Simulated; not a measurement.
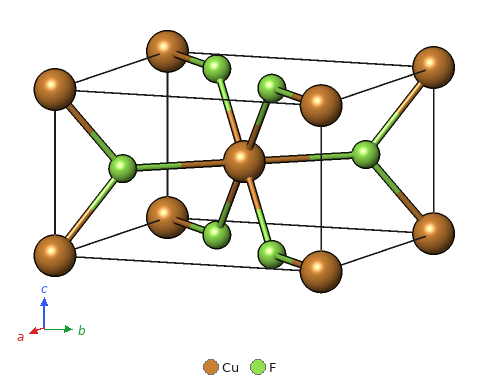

The image is a ball-and-stick drawing of a crystal, viewed slightly off an axis. The lines enclose the conventional unit cell; boundary atoms appear with their images. Cell: a = 5.00 Å, b = 5.00 Å, c = 2.91 Å, α = 90.00°, β = 90.00°, γ = 90.00°.

The cell started as a generated cell, made by putting these elements into a known structure type (the compound may or may not exist in this form). A relaxation with DFT, PAW plane waves, r2SCAN gave the geometry drawn.

Q: What is this?

A: It has the composition CuF$_{2}$. It belongs to space group P4_2/mnm (No. 136) and has a primitive tetragonal lattice. It belongs to the family called rutile. Atoms per cell: 6 (2 Cu, 4 F). Each Cu atom is coordinated by six F in a distorted octahedral arrangement at about 1.9 to 2.3 Å. F is coordinated by three Cu at about 1.9 to 2.3 Å. The bonds build a three-dimensional framework.

Results below were computed with an electronic-structure code, DFT, PAW plane waves, r2SCAN; the settings were plane waves to 500 eV, 5×5×8 k-mesh, Fermi-Dirac smearing of 0.016 eV, collinear spins.

Q: Which atoms carry magnetic moments in this run, and how do they order?

A: The state reached is ferromagnetic. Sizes: Cu 0.8 μB; net moment 2.0 μB in the run's cell of 6 atoms.

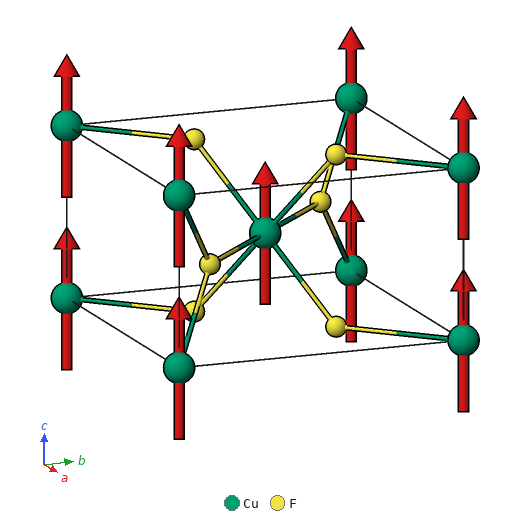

Site moments above 0.25 μB as arrows, small induced ones on non-metal atoms left out (red along the largest or up, blue against, purple across). The run's cell of 6 atoms is drawn.

Q: Classify it as metallic or gapped, with the value.

A: A semiconductor at this level, with a gap of 0.88 eV on the k-mesh.

Q: What are the atomic charges by Bader's partition?

A: Cu +1.42 e; F -0.71 e.

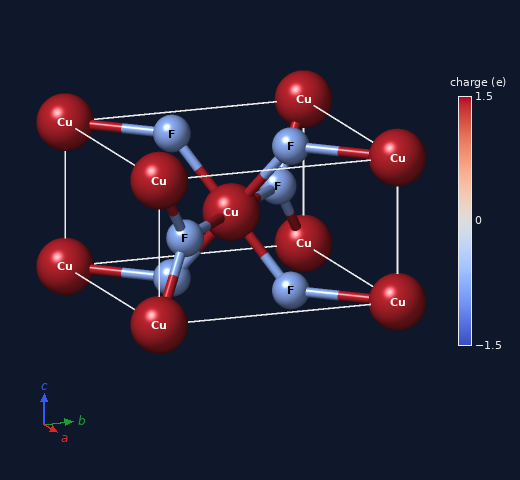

The atoms coloured by those charges. The run's cell of 6 atoms is drawn.

Q: Is the structure relaxed at this level of theory?

A: Yes. All forces vanish to within 0.01 eV/Å. The pressure is 0.0 GPa, close to zero.

Run time: the run behind this (6 atoms in its input) took 3.9 min of wall time on 2 threads of Arm Neoverse V1, with a peak memory of 0.66 GiB. Command: `dft run input.yaml --threads 2 --pin off --max-ram 4096MiB --backend cpu --events-out ev --progress --plain --runs-dir out`. The host was shared, and the program was a development build.
